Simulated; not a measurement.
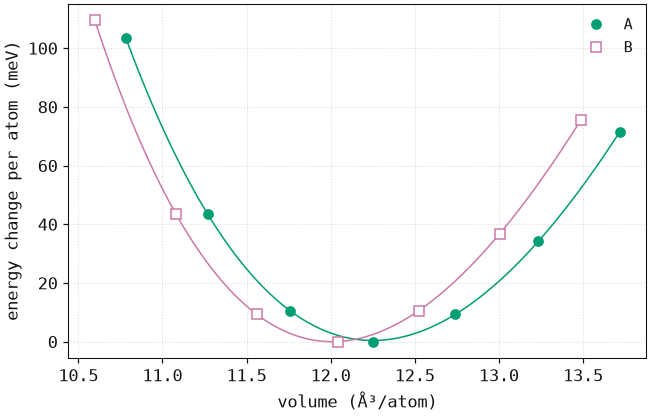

The figure compares two calculations of the energy against volume, each curve from its own zero. The first is for Ni, space group Pm-3m (No. 221).

The cell holds 1 atom.

Calculation: plane-wave DFT, scalar-relativistic PAW made under PBE with cores redone for the functional, no dispersion; the given relaxed cell is scaled uniformly, energy at zero smearing counts from the unscaled cell, pressure at the given Fermi-Dirac smearing is positive in compression. Level: r2SCAN, no spin polarisation.

| setting | value |
| --- | --- |
| wave cutoff | 500 eV |
| smearing width | 0.1 eV |
| k mesh | 15×15×15 |

In the second, the level changes from r2SCAN without spin to r2SCAN with spin, each curve being scaled from that level's own relaxed cell. The second calculation uses smearing width 0.05 eV.

Question: Which of A and B is the second calculation, and what did the change do?

Answer: A. The equilibrium volume rises from 12.01 to 12.25 Å³/atom (+2.0 %) and the bulk modulus falls from 166 to 154 GPa (−7.2 %). The moments swell the lattice: the magnetovolume effect. The second run's state is ferromagnetic.

For r2SCAN without spin, limits of the calculation: held non-magnetic: a magnetic state may lie lower.

For r2SCAN with spin, limits of the calculation: search for a lower magnetic state is off.

V0 and the bulk modulus come from third-order Birch–Murnaghan fits.

Timing: 14 timed runs behind this (r2SCAN equation of state) took 4.8 to 35 s of wall time each (median 12 s), on one thread of Intel Xeon Platinum 8259CL (Skylake/Cascade Lake). Launch command: `dft run input.yaml --threads 1 --pin off --max-ram 3584MiB --backend cpu --events-out ev --progress --plain --runs-dir out`. The hosts were shared with other jobs. The program was a development build.
